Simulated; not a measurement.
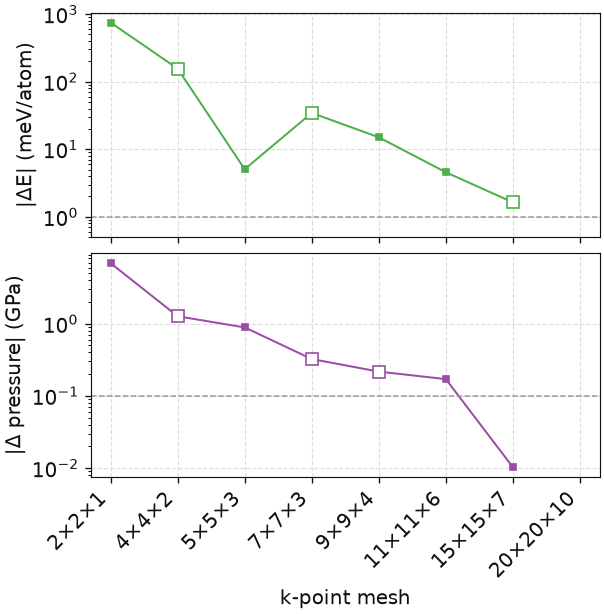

Scan of the k-point mesh.
System: Zn (P6_3/mmc, 2 atoms in the cell).
Method: DFT, LDA (PW92), plane waves (420 eV) with PAW, scalar-relativistic; Fermi–Dirac smearing of 0.1 eV.
ΔE is the free energy less its value at the densest setting, 20×20×10.
Dashed lines or grey bands mark the tolerance: 1 meV/atom and 0.1 GPa.
On logarithmic panels, open markers lie below the reference value and filled ones above.

Q: What is enough for the free energy to 1 meV/atom?

A: The free energy at the last setting but one, 15×15×7, is still more than 1 meV/atom from the densest setting's value, so the scan doesn't show it converged. It is off by 750 meV/atom at 2×2×1, 34 meV/atom at 7×7×3 and 1.6 meV/atom at 15×15×7.

Q: How does the pressure behave (tolerance 0.1 GPa)?

A: The pressure is within 0.1 GPa of the densest setting's value from 15×15×7 on. It is off by 6.9 GPa at 2×2×1, 0.32 GPa at 7×7×3 and 0.17 GPa at 11×11×6.

Timing: 8 timed runs behind this (inputs of 2 atoms) took 0.26 to 2.5 s of wall time each (median 0.42 s), on 2 threads of Intel Xeon Platinum 8488C (Sapphire Rapids). The hosts were shared with other jobs. The program was a development build.
